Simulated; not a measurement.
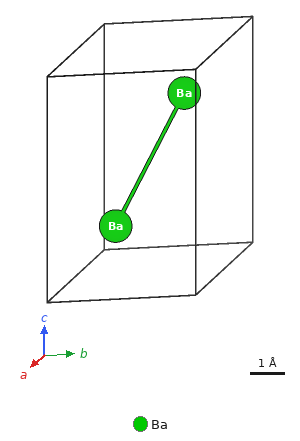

Lattice vibrations of crystalline Ba (a generated structure), space group P6₃/mmc (No. 194), at the zone centre. Style: ball-and-stick. Shown: the cell of the calculation, from a free direction.

Theory: DFT PBE, scalar-relativistic, plane waves, PAW.

Input file:
```yaml
crystal:
  lattice:
    - [4.4982131243, 0.0, 0.0]
    - [-2.2491065622, 3.8955668372, 0.0]
    - [0.0, 0.0, 7.3346889849]
  atoms:
    - { symbol: Ba, position: [0.3333333333, 0.6666666667, 0.75] }
    - { symbol: Ba, position: [0.6666666667, 0.3333333333, 0.25] }
basis:
  ecutwfc: 420
kpoints:
  mp_grid: { grid: [12, 12, 8] }
hamiltonian:
  xc: pbe
scf:
  occupations: { method: fermi_dirac, width: 0.15 }
output:
  eigenvalues: true
phonons:
  method: dfpt
  eigenvectors: true
  qmesh: [3, 3, 1]
  temperatures: { t_max: 1000, t_step: 100 }
  qpath:
    path:
      - [[0.0, 0.0, 0.0], [0.5, 0.0, 0.0], [0.33333333, 0.33333333, 0.0], [0.0, 0.0, 0.0], [0.0, 0.0, 0.5], [0.5, 0.0, 0.5], [0.33333333, 0.33333333, 0.5], [0.0, 0.0, 0.5]]
      - [[0.5, 0.0, 0.5], [0.5, 0.0, 0.0]]
      - [[0.33333333, 0.33333333, 0.5], [0.33333333, 0.33333333, 0.0]]
    npoints: 8
```

Run as
```bash
dft run input.yaml --threads 1 --pin off --max-ram 2560MiB --backend cpu --events-out ev --progress --plain --runs-dir out
```

The frequencies depend somewhat on the k-mesh and the smearing.

> Which optical modes does it have, at what frequencies, and is it stable there?

The calculation's cell holds 2 atoms, so there are 3 optical modes, in 2 levels. The optical modes span E₂g + B₁g. No level is unstable.

```csv
level,symmetry,frequency (cm⁻¹),activity
1,E₂g,32,Raman-active
2,B₁g,70,silent
```

The displacement patterns (one member of each degenerate set):

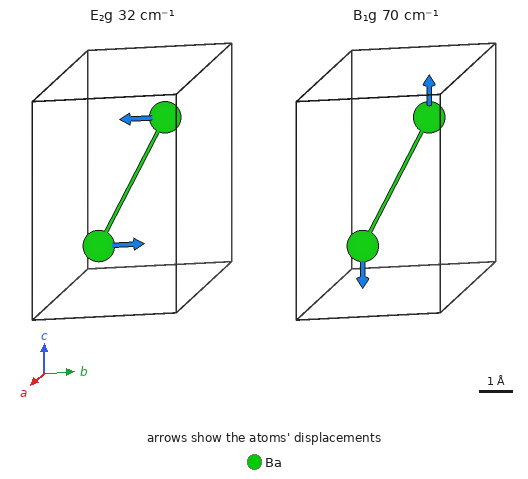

The PBE phonon run behind this needed 5.9 min on one thread of Arm Neoverse V2, with a peak memory of 1.6 GiB. The host was shared with other jobs. The program was a development build.
